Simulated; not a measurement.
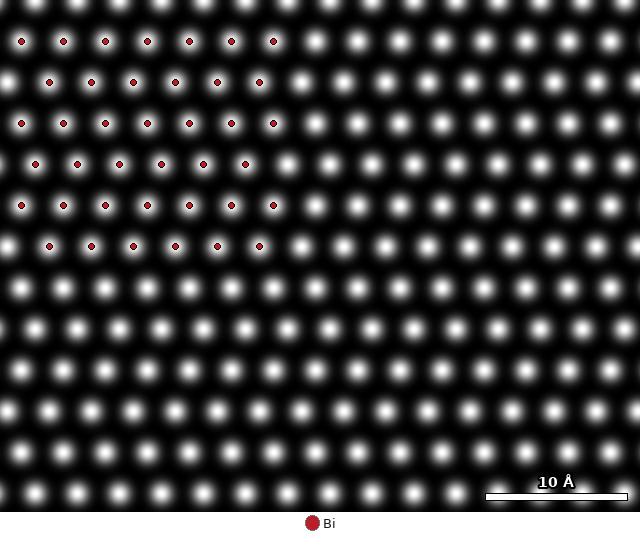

Z-contrast image of Bi (P6_3/mmc, No. 194) along [100]. Simulation: incoherent imaging, intensity Z^1.7 per atom, probe width 1.30 Å, thin sample. Structure: the geometry relaxed with DFT, PAW plane waves, r2scan; the starting structure was generated, so it need not be a known form of this composition.

Coloured dots in one corner mark the columns of the model.

### What can be read from this image?

The columns repeat on a rectangular net of 3.03 × 11.82 Å (plane group p2mg). All columns are alike (Bi). The shortest distance between visible columns is 3.03 Å in projection. Along the beam the structure repeats every 3.49 Å (by the cell; the image doesn't show it).

Time and hardware: the run behind this (4 atoms in its input) took 61 s of wall time on 2 threads of Arm Neoverse V2, with a peak memory of 0.79 GiB. The host was shared, and the program was a development build.
